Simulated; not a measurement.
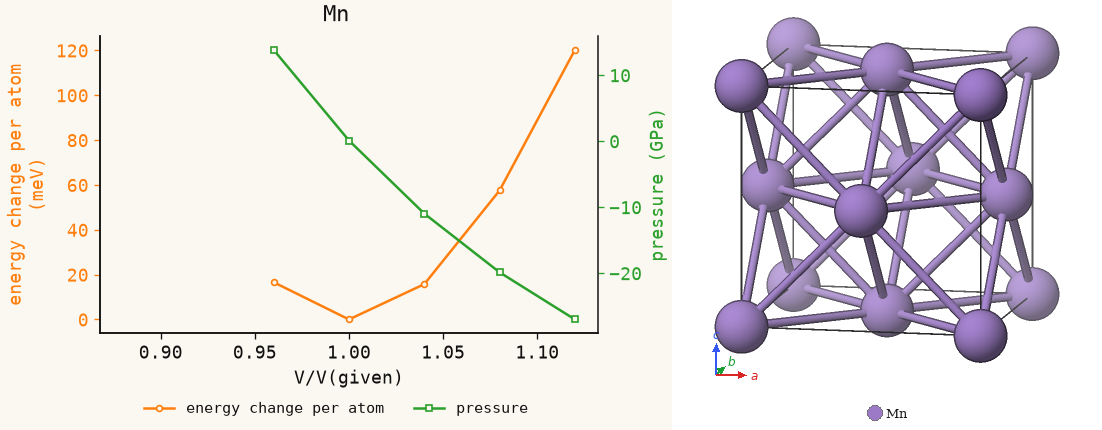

Plotted: energy change per atom and pressure against V/V(given) for Mn, space group Fm-3m (No. 225). The conventional cell is drawn beside the plot.

Cell as given: a = 2.455 Å, b = 2.455 Å, c = 2.455 Å, α = 60.00°, β = 60.00°, γ = 60.00°; 1 atom.

Calculation: plane-wave DFT, scalar-relativistic PAW made under PBE with cores redone for the functional, no dispersion; the given relaxed cell is scaled uniformly, energy at zero smearing counts from the unscaled cell, pressure at the given Fermi-Dirac smearing is positive in compression. Level: r2SCAN, no spin polarisation.

- wave cutoff: 500 eV
- smearing width: 0.1 eV
- k mesh: 17×17×17

V(given) is 10.46 Å³/atom.

The points at V/V(given) 0.88 and 0.92 are left out of the plot. What values does the calculation give there?

```csv
V/V(given),energy change per atom (meV),pressure (GPa)
0.88,180,52.01
0.92,73,30.88
```

Note: held non-magnetic: a magnetic state may lie lower.

Timing: 7 timed runs behind this (r2SCAN equation of state) took 3.6 to 6.3 s of wall time each (median 5.1 s), on one thread of Intel Xeon Platinum 8259CL (Skylake/Cascade Lake). The hosts were shared, so the times are rough. The program was a development build.
